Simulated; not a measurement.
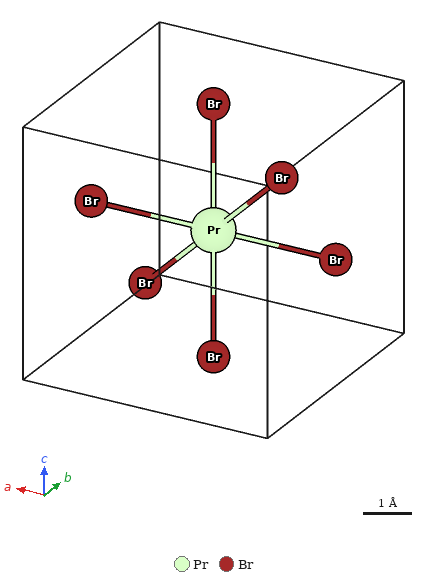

Normal modes of a crystal of PrBr3 (a generated structure), space group Pm-3m (No. 221), at the zone centre. A ball-and-stick model of the cell of the calculation, seen from a free direction.

Theory: DFT PBE, scalar-relativistic, plane waves, PAW; 4f electrons in the core of a trivalent norm-conserving potential. Set-up: plane-wave cutoff 660 eV; k-point mesh 4 × 4 × 4; occupations fixed; no spin polarisation.

Frequencies are those without the non-analytic (LO–TO) term.

> Which optical modes does it have, at what frequencies, and is it stable there?

The calculation's cell holds 4 atoms, so there are 9 optical modes, in 3 levels. The optical modes span T₂u + 2T₁u. No level is unstable.

```json
{"level": "1", "symmetry": "T₂u", "frequency (cm⁻¹)": "24", "activity": "silent"}
{"level": "2", "symmetry": "T₁u", "frequency (cm⁻¹)": "34", "activity": "infrared-active"}
{"level": "3", "symmetry": "T₁u", "frequency (cm⁻¹)": "139", "activity": "infrared-active"}
```

The displacement patterns (one member of each degenerate set):

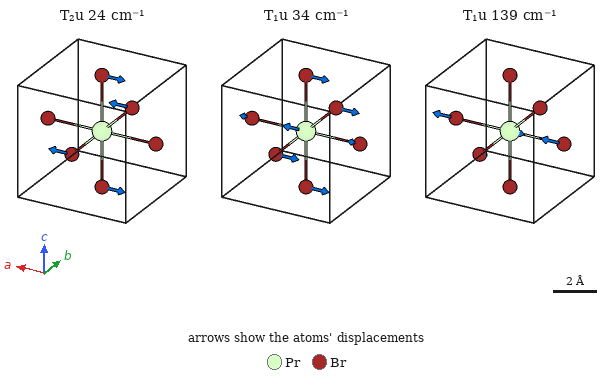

Timing: the PBE phonon run behind this took 2.7 min of wall time on one thread of Intel Xeon at 2.7 GHz, with a peak memory of 1.4 GiB. The command was `dft run input.yaml --threads 1 --pin off --max-ram 2560MiB --backend cpu --events-out ev --progress --plain --runs-dir out`. The host was shared, so the time is rough. The program was a development build.
